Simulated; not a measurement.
Single-point calculation, with input and output: YbO

System: YbO (Fm-3m, 4 atoms in the cell).
Method: DFT, LDA, all-electron LAPW, scalar-relativistic, no spin polarisation.

It belongs to a series of runs on one base structure; here: bulk in the slab's orientation, LAPW. Figures and captions count atoms from 1; the log counts them from 0 in places.

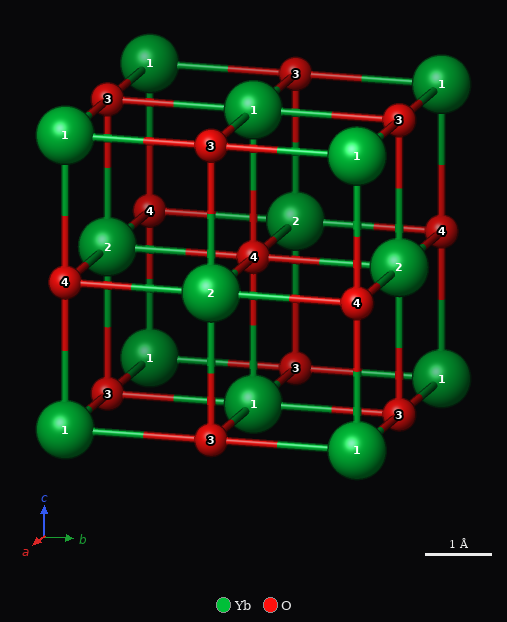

**Figure 1.** The structure as given in the input (ball-and-stick view of the cell 2 times as large as that of the calculation, set on its symmetry axes, seen slightly off an axis; atoms are numbered from 1 in the order of the input). An atom can appear more than once, as a periodic image. Near neighbours in the periodic cell (some may lie outside the picture): Yb has 6 O at 2.33 Å; O has 6 Yb at 2.33 Å.

### Input
```yaml
crystal:
  lattice:
    - [-2.3318981164, 2.3318981164, 0.0]
    - [0.0, 0.0, 4.6637962327]
    - [2.3318981164, 2.3318981164, 0.0]
  atoms:
    - { symbol: Yb, position: [0.0, 0.0, 0.0] }
    - { symbol: Yb, position: [0.5, 0.5, 0.5] }
    - { symbol: O, position: [0.5, 0.0, 0.5] }
    - { symbol: O, position: [0.0, 0.5, 0.0] }
kpoints:
  mp_grid: { grid: [8, 6, 8] }
scf:
  occupations: { method: fermi_dirac, width: 0.02 }
hamiltonian:
  xc: lda
  pseudopotentials: { kind: all_electron, lapw: { basis_error: 0.001 } }
output:
  forces: true
  stress: true
  eigenvalues: true
```

Machine: 3 threads of Arm Neoverse N1, 16 GiB of memory available, shared host.

Run as:
```bash
dft run input.yaml --threads 3 --pin off --max-ram 9216MiB --backend cpu --events-out ev --progress --plain --runs-dir out
```

### Log
```
LAPW: plane waves up to 9.727 Å⁻¹, error target 1.0e-3 eV per atom; small_component_spin mean_spin; O in spheres of 0.965 Å, 8 of its electrons in bands, Dirac shells []; Yb in spheres of 1.367 Å, 40 of its electrons in bands, Dirac shells [] (how accurate: hamiltonian.pseudopotentials.lapw.basis_error, Limitations)
Engine: dft, aarch64-unknown-linux-gnu
Pseudopotentials: kind: all_electron
Pseudopotential: Yb, LAPW, valence charge 40, lapw/all_electron/scalar/gaussian/Yb, Koelling and Harmon's equation, gaussian nucleus
Pseudopotential: O, LAPW, valence charge 8, lapw/all_electron/scalar/gaussian/O, Koelling and Harmon's equation, gaussian nucleus
Functional definition: SPW92
  exchange = slater_x
  correlation = pw_c
Crystal: 4 atoms, lattice volume = 50.721 Å³
Basis set: ecut = 360.44911631327676 eV, 799 PW (Γ), exchange–correlation at level 2
Bands: 58, of which v1, the nominal top of the filled ones, is band 48 counted from 1 (47 counted from 0)
Symmetry: 32 space group operations
Space group: Fm-3m (ITA 225), of the structure as read, at distance tolerance 3.7e-5 Å
k-points: 60 of 384
Non-local potential: Yb, projectors of the file, none
Non-local potential: O, projectors of the file, none
Initial density: superposition of atomic densities (chi_scale 0.1, normalization cell)
Initial wavefunctions: plane waves of lowest kinetic energy (no species holds an atomic orbital)
Functional: x = slater, c = lda
iter 1 solved again at ethr=1.91e-2 eV; its pass at ethr=1.00e-1 eV (dr2=1.84e1 eV) is discarded
SCF iter   1: F=—  HF=-768708.518058 eV  |F-HF|=—  |Δ(HF+E_count)|=         —  Δρ=1.69e-1  dr2=1.84e1  ethr=1.91e-2  ⟨swp⟩=2.0  Hψ=21187  notcnv=0
preconditioner: auto → Kerker (q_TF=auto, 3.034 Å⁻¹)  [metal: Δε(μ)=0.002 eV  Ē_g=12.661 eV  σ=0.020 eV  W_gap=0.02  n_scr=28 (ndim 8)  ℏωp=39.0 eV  f_vac=0.000  D(μ)=26.93/eV (n_scr^D=798)]
SCF iter   2: F=—  HF=-768798.088433 eV  |F-HF|=—  |Δ(HF+E_count)|=    8.96e1  Δρ=1.22e-1  dr2=7.58e0  ethr=1.91e-2  ⟨swp⟩=3.0  Hψ=10436  notcnv=0
preconditioner: auto → Resta (q_TF=auto, 3.034 Å⁻¹)  ε∞=3.6  [insulator: Δε(μ)=0.123 eV  Ē_g=24.022 eV  σ=0.020 eV  W_gap=0.90  n_scr=28 (ndim 8)  ℏωp=39.0 eV  f_vac=0.000  D(μ)=0.08/eV (n_scr^D=0)  ε∞_Penn≈3.6]
SCF iter   3: F=—  HF=-768728.347614 eV  |F-HF|=—  |Δ(HF+E_count)|=    6.97e1  Δρ=5.66e-2  dr2=1.29e0  ethr=7.89e-3  ⟨swp⟩=2.0  Hψ=10148  notcnv=0
SCF iter   4: F=—  HF=-768699.185102 eV  |F-HF|=—  |Δ(HF+E_count)|=    2.92e1  Δρ=3.81e-2  dr2=5.63e-1  ethr=1.35e-3  ⟨swp⟩=3.0  Hψ=12669  notcnv=0
SCF iter   5: F=—  HF=-768698.820899 eV  |F-HF|=—  |Δ(HF+E_count)|=         —  Δρ=2.77e-2  dr2=3.76e-1  ethr=5.87e-4  ⟨swp⟩=3.0  Hψ=11784  notcnv=0
the basis was enlarged: its passes take 147.0 KiB over the memory plan, 3 of 3 planned eigensolver slots
SCF iter   6: F=—  HF=-768698.039339 eV  |F-HF|=—  |Δ(HF+E_count)|=   7.82e-1  Δρ=1.10e-2  dr2=7.00e-2  ethr=3.91e-4  ⟨swp⟩=2.0  Hψ=10624  notcnv=0
SCF iter   7: F=—  HF=-768698.174713 eV  |F-HF|=—  |Δ(HF+E_count)|=   1.35e-1  Δρ=1.53e-2  dr2=1.26e-1  ethr=7.30e-5  ⟨swp⟩=3.0  Hψ=11587  notcnv=0  recentre
iter 8 solved again at ethr=2.07e-6 eV; its pass at ethr=7.30e-5 eV (dr2=1.99e-3 eV) is discarded
SCF iter   8: F=—  HF=-768697.919981 eV  |F-HF|=—  |Δ(HF+E_count)|=   2.55e-1  Δρ=1.90e-3  dr2=1.99e-3  ethr=2.07e-6  ⟨swp⟩=2.0  Hψ=17990  notcnv=0
SCF iter   9: F=—  HF=-768697.918941 eV  |F-HF|=—  |Δ(HF+E_count)|=   1.04e-3  Δρ=1.33e-3  dr2=8.71e-4  ethr=2.07e-6  ⟨swp⟩=2.0  Hψ=10577  notcnv=0
SCF iter  10: F=—  HF=-768697.917768 eV  |F-HF|=—  |Δ(HF+E_count)|=   1.17e-3  Δρ=7.99e-4  dr2=3.38e-4  ethr=9.07e-7  ⟨swp⟩=2.0  Hψ=10571  notcnv=0
SCF iter  11: F=—  HF=-768697.917397 eV  |F-HF|=—  |Δ(HF+E_count)|=   3.71e-4  Δρ=5.48e-4  dr2=1.63e-4  ethr=3.52e-7  ⟨swp⟩=2.0  Hψ=10571  notcnv=0
SCF iter  12: F=—  HF=-768697.917063 eV  |F-HF|=—  |Δ(HF+E_count)|=   3.34e-4  Δρ=1.05e-4  dr2=6.65e-6  ethr=1.70e-7  ⟨swp⟩=2.0  Hψ=10571  notcnv=0
SCF iter  13: F=—  HF=-768697.917055 eV  |F-HF|=—  |Δ(HF+E_count)|=   8.79e-6  Δρ=1.26e-5  dr2=8.36e-8  ethr=6.93e-9  ⟨swp⟩=2.0  Hψ=10571  notcnv=0
SCF iter  14: F=—  HF=-768697.917054 eV  |F-HF|=—  |Δ(HF+E_count)|=   3.26e-8  Δρ=3.83e-6  dr2=5.48e-9  ethr=8.70e-11  ⟨swp⟩=3.0  Hψ=10728  notcnv=0
SCF iter  15: F=-768697.917054 eV  HF=-768697.917054 eV  |F-HF|=1.63e-9  |Δ(HF+E_count)|=   2.62e-8  Δρ=5.23e-7  dr2=9.87e-11  ethr=1.91e-11 (applied; sched 5.70e-12)  ⟨swp⟩=2.0  Hψ=10571  notcnv=0
SCF 1 converged in 15 iterations: F = -768697.917054 eV  dr2 = 9.87e-11
```

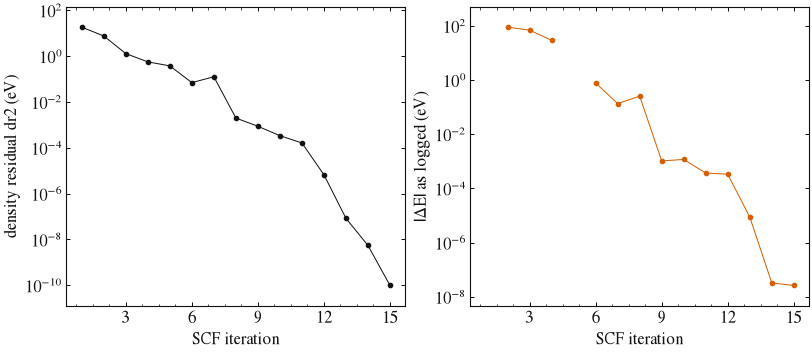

**Figure 2.** Convergence of the self-consistent field: density residual dr2 and size of the energy change against the SCF iteration. The residual falls almost steadily, with no more than small rises.

```
SCF converged after 15 iterations
Free energy (F): -768697.917054 eV
Harris-Foulkes:  -768697.917054 eV  (|F-HF|=1.63e-9)
Internal energy: -768697.914142 eV  (E = F + TS)
E sigma→0 (E₀):  -768697.915598 eV
Entropy (-TS):   -0.002913 eV (-0.728 meV/atom)
Fermi energy:    20.273102 eV
--- Per-component energies (eV) ---
  E_band       = -8228.501549
  E_kinetic    = 849346.093014
  E_xc         = -15980.293389
  E_electrostatic = -1602063.713767  (all electrons and nuclei)
  E_smearing   = -0.002913  (= −TS)
  E_closure    = 0.000000  (closes the sum)
  E_atoms      = -768669.484034  (free atoms, spherical and without spin; not in F)
  Σ components = -768697.917054   (vs F -768697.917054, Δ=0.00e0)
  Basis errors (estimates in eV, not in F): energy 2.3e-4 per atom: plane waves 1.8e-4 (1.0e-4 summed), levels above the bands 1.7e-160, relativity 3.6e-9, radial functions 4.7e-5, core shells 4.4e-7; eigenvalues (radial functions only) 1.4e-6; not estimated: angular momenta, meshes, grids; target (lapw.basis_error) 1.0e-3; muffin-tin radii O 0.965 Å, Yb 1.367 Å
--- Forces (eV/Å), atoms counted from 1 ---
  atom   1  Yb     0.00000000     0.00000000     0.00000000
  atom   2  Yb     0.00000000     0.00000000     0.00000000
  atom   3  O      0.00000000     0.00000000     0.00000000
  atom   4  O      0.00000000    -0.00000000     0.00000000
  max |Σ_I F_I| component: 2.02e-30 eV/Å
--- Stress (GPa, compression-positive) ---
        0.035763       0.000000      -0.000000
        0.000000       0.035763      -0.000000
       -0.000000      -0.000000       0.005060
  P = ⅓ Tr σ = 0.0255 GPa (0.255 kbar)
--- Band table (eV; the first three rows and the last of 60) ---
  k-point 0: bands = ["-483.2263", "-483.2263", "-314.3506", "-314.3506", "-314.3469", "-314.3469", "-314.3469", "-314.3469", "-154.6815", "-154.6815", "-154.6782", "-154.6782", "-154.6751", "-154.6751", "-154.6751", "-154.6751", "-154.6724", "-154.6724", "-31.0855", "-30.9625", "-4.1757", "-3.4817", "-3.4817", "-3.0495", "-3.0477", "-3.0477", "0.3389", "0.6395", "15.2199", "15.6036", "15.6036", "15.6404", "15.6409", "15.6409", "19.0578", "19.6261", "19.8253", "19.8518", "19.8985", "19.8985", "19.9497", "20.0210", "20.0214", "20.0214", "20.2084", "20.2084", "20.3120", "20.3145", "20.3145", "20.5363", "22.7723", "22.7723", "22.7731", "25.4836", "25.4844", "25.7291", "27.8799", "28.5375"]
  k-point 1: bands = ["-483.2263", "-483.2263", "-314.3506", "-314.3506", "-314.3469", "-314.3469", "-314.3469", "-314.3469", "-154.6815", "-154.6815", "-154.6782", "-154.6782", "-154.6751", "-154.6751", "-154.6751", "-154.6751", "-154.6724", "-154.6724", "-31.0762", "-30.9625", "-4.1261", "-3.6579", "-3.4498", "-3.2962", "-3.0837", "-3.0474", "0.6105", "0.8402", "15.1629", "15.1971", "15.2030", "15.4217", "15.4310", "15.5949", "19.3685", "19.6180", "19.8237", "19.8472", "19.8952", "19.9026", "19.9500", "19.9812", "19.9935", "20.0175", "20.1607", "20.2026", "20.2362", "20.2575", "20.4247", "21.1621", "22.6731", "22.9756", "23.2699", "25.7769", "26.0353", "26.1802", "26.9997", "28.3089"]
  k-point 2: bands = ["-483.2263", "-483.2263", "-314.3506", "-314.3506", "-314.3469", "-314.3469", "-314.3469", "-314.3469", "-154.6815", "-154.6815", "-154.6782", "-154.6782", "-154.6751", "-154.6751", "-154.6751", "-154.6751", "-154.6724", "-154.6724", "-31.0519", "-30.9647", "-4.0265", "-3.9871", "-3.7947", "-3.3648", "-3.1857", "-3.0539", "1.1665", "1.2801", "14.2511", "14.3716", "14.9674", "14.9992", "15.1474", "15.4652", "19.6087", "19.6734", "19.8211", "19.8259", "19.8940", "19.9002", "19.9145", "19.9335", "19.9554", "20.0066", "20.0743", "20.0947", "20.1063", "20.1434", "21.4779", "22.4006", "22.5839", "23.5547", "24.5044", "25.4041", "26.6119", "27.0292", "27.3514", "28.0623"]
  k-point 59: bands = ["-483.2263", "-483.2263", "-314.3506", "-314.3506", "-314.3469", "-314.3469", "-314.3469", "-314.3469", "-154.6815", "-154.6815", "-154.6782", "-154.6782", "-154.6751", "-154.6751", "-154.6751", "-154.6751", "-154.6724", "-154.6724", "-30.9620", "-30.9620", "-3.8380", "-3.8380", "-3.8380", "-3.8380", "-3.7857", "-3.7857", "1.3360", "1.3360", "14.1609", "14.1609", "15.1782", "15.1782", "15.1782", "15.1782", "19.7578", "19.7578", "19.7578", "19.7578", "19.8721", "19.8721", "19.8721", "19.8721", "19.9489", "19.9489", "19.9596", "19.9596", "19.9998", "19.9998", "23.0054", "23.0054", "23.0054", "23.0054", "26.8335", "26.8335", "29.3495", "29.3495", "29.5592", "29.5592"]
```

### Summary

- outcome: converged
- space group (tolerance 0.01 Å): Fm-3m (225)
- electrons in bands (core shells apart): 96
- free energy: −768697.9171 eV
- Fermi energy: 20.273 eV
- pressure: 0.03 GPa
- largest force (length of the vector): under 0.001 eV/Å
- wall time: 61 s (CPU time 3 min)
- peak memory: 0.78 GiB
